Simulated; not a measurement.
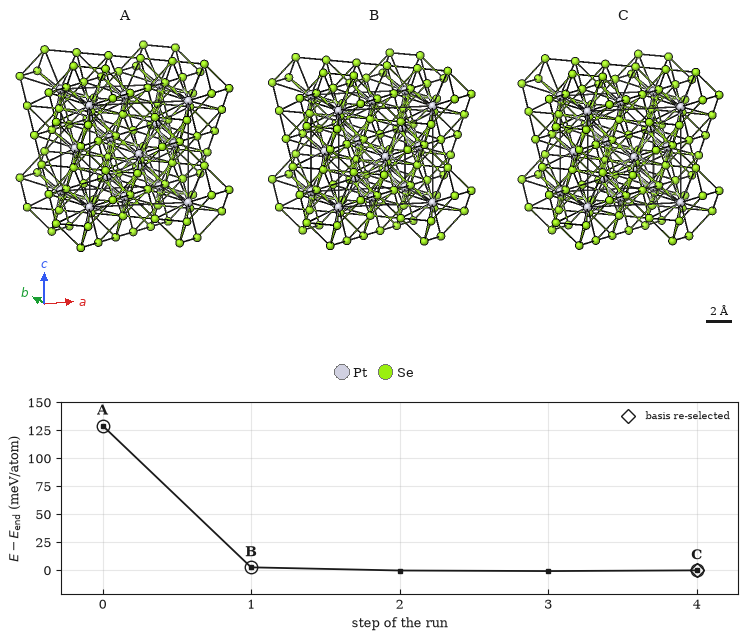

Frames of a relaxation of a crystal of PtSe2 (built on the cubic Laves (C15)_227 type) (coarse preliminary run), marked on the history of the run. A ball-and-stick model of the conventional cell (4 times the calculation's cell), seen slightly off an axis. Lengths and directions refer to the drawn axes.

Case: cubic Laves (C15) type (Fd-3m, No. 227).

Computed with an electronic-structure code, DFT PBE, scalar-relativistic, plane waves, PAW.

Input file:
```yaml
crystal:
  lattice:
    - [0.0, 4.1217364527, 4.1217364527]
    - [4.1217364527, 0.0, 4.1217364527]
    - [4.1217364527, 4.1217364527, 0.0]
  atoms:
    - { symbol: Pt, position: [0.0, 0.0, 0.0] }
    - { symbol: Pt, position: [0.25, 0.25, 0.25] }
    - { symbol: Se, position: [0.625, 0.625, 0.625] }
    - { symbol: Se, position: [0.125, 0.625, 0.625] }
    - { symbol: Se, position: [0.625, 0.625, 0.125] }
    - { symbol: Se, position: [0.625, 0.125, 0.625] }
basis:
  ecutwfc: 420
kpoints:
  mp_grid: { grid: [4, 4, 4] }
hamiltonian:
  xc: pbe
scf:
  occupations: { method: gaussian, width: 0.1 }
  lower_state_search: "off"
output:
  forces: true
  stress: true
  eigenvalues: true
relax:
  adjacent_minimum: "off"
  f_tol: 0.04
  max_steps: 70
  cell: { stress_tol: 0.4 }
```

Command:
```bash
dft run input.yaml --threads 1 --pin off --max-ram 2560MiB --backend cpu --events-out ev --progress --plain --runs-dir out
```

Question: Describe the path.

Answer: The atoms keep their places relative to the cell (all moves are under 0.005 Å). The drawn cell changes as follows: a = b = c 8.243 → 7.775 Å (−5.7 %); the volume changes by −16.1 %. Some distances before and after: Pt1–Se3 3.418 → 3.223 Å, Se3–Se4 2.915 → 2.749 Å. The space group stays Fd-3m (No. 227). After 3 accepted moves (4 points after the start) the energy has fallen by 129 meV per atom. All forces vanish by symmetry, so only the cell relaxes. Pressure: −9.28 GPa at the start and −0.04 GPa at the end. The SCF was repeated once at an unchanged geometry on a basis and grid sized afresh for the cell, which shifted the energy by 0.6 meV per atom at most. Cost: 22 s on 1 thread of Arm Neoverse V1, with other jobs on the host, peak memory 0.41 GiB. Energy changes below include the shifts from bases selected anew. From step 0 to 1: volume −13.9 %, energy −127 meV per atom. From step 1 to 4: volume −2.5 %, energy −2.7 meV per atom.

| step | E − E(0), meV/atom | pressure, GPa | volume, Å³/atom | note |
| --- | --- | --- | --- | --- |
| 0 | 0.00 | -9.28 | 23.341 |  |
| 1 | -126.61 | -1.96 | 20.091 |  |
| 2 | -129.44 | 0.85 | 19.368 |  |
| 3 | -129.94 | -0.04 | 19.581 |  |
| 4 | -129.31 | -0.04 | 19.581 | same geometry, new basis |
